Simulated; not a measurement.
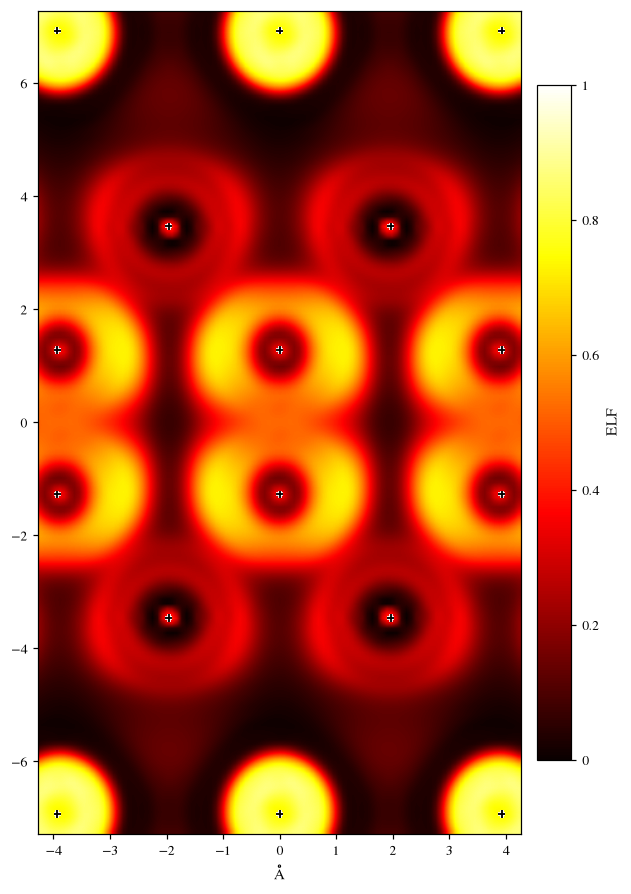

The ELF on a plane through atoms (crosses mark nuclei in the plane).

These are results of DFT, r2SCAN+rVV10, plane waves, PAW, not measurements.

Candidates:
A. CdS, a = 4.14 Å, b = 4.14 Å, c = 13.49 Å, α = 90.00°, β = 90.00°, γ = 120.00°. Space group P6₃mc; started from the 4H polytype prototype, which need not be the ambient phase.
B. CaGa2As2, a = 3.93 Å, b = 3.93 Å, c = 13.86 Å, α = 90.00°, β = 90.00°, γ = 90.00°. Space group I4/mmm; a structure from a database of computed crystals, not necessarily the ambient phase; started from the BaCu2S2-139 prototype, which need not be the ambient phase.
C. ZnCu2SiTe4, a = 5.95 Å, b = 5.95 Å, c = 11.81 Å, α = 90.00°, β = 90.00°, γ = 90.00°. Space group I-4; started from the kesterite prototype, which need not be the ambient phase; computed without spin polarisation.

### Which candidate gave the map?

Candidate B: CaGa2As2 on the (100) plane of the conventional cell, which holds Ca, Ga and As. As–As (2.55 Å): the ELF reaches about 0.50 near the midpoint. Ga–As (2.94 Å): the ELF is about 0.35 at the midpoint.

Wall time of the runs: r2SCAN+rVV10 single point (2 runs, 5 to 8 atoms), 49 to 60 s each on 2 to 4 threads; r2SCAN+rVV10 relaxation (8 atoms), 2.3 min on 4 threads. They ran on Arm Neoverse N1 or Arm Neoverse V2. The times give a sense of scale, and aren't a controlled comparison. The hosts were shared with other jobs. The program was a development build.
